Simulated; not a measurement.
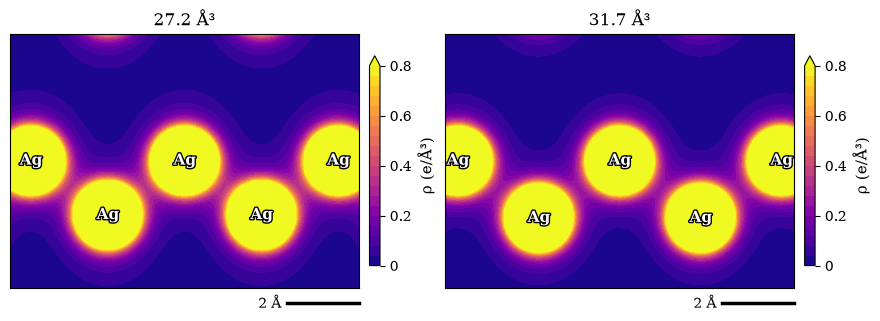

Ag. The valence pseudo-density of cells scaled evenly to different volumes (given per atom above each panel), on the (101̄) plane of each (indices in the axes of the cell below), at one length scale and on one colour scale.

A generated structure, not necessarily the stable one.

Level of theory: DFT, r2SCAN, plane waves (500 eV) with PAW, scalar-relativistic.

Core electrons are frozen (PAW), and the valence fields are smoothed inside the atomic spheres.

The largest cell:

```
Ag
1.0
     0.00000    3.16465    3.16465
     3.16465    0.00000    3.16465
     3.16465    3.16465    0.00000
Ag
2
Direct
  0.12500 0.12500 0.12500
  0.87500 0.87500 0.87500
```

| volume (Å³/atom) | Ag–Ag contact in the plane (Å) | ρ at its midpoint (e/Å³) | pressure (GPa) | 
| --- | --- | --- | --- |
| 27.17 | 2.603 | 0.347 | 1.8 | 
| 28.30 | 2.639 | ? | ? | 
| 31.69 | 2.741 | 0.264 | −3.2 | 

**Estimate the missing row, and compare with the calculation.**

Over the known rows ln ρ falls by 1.98 per Å of Ag–Ag distance (the line through the two), which gives 0.323 e/Å³ at 2.639 Å; the calculation gives 0.323 e/Å³. For the pressure, a straight line in volume between the neighbouring rows gives 0.6 GPa; the calculation gives 0.0, lower because pressure rises ever faster on compression.

Time and hardware: 3 timed runs behind this (r2SCAN equation of state; inputs of 2 atoms) needed 12 to 14 s of wall time each, on one thread of Intel Xeon Platinum 8259CL (Skylake/Cascade Lake). Launch command: `dft run input.yaml --threads 1 --pin off --max-ram 3584MiB --backend cpu --events-out ev --progress --plain --runs-dir out`. The hosts were shared, and the program was a development build.
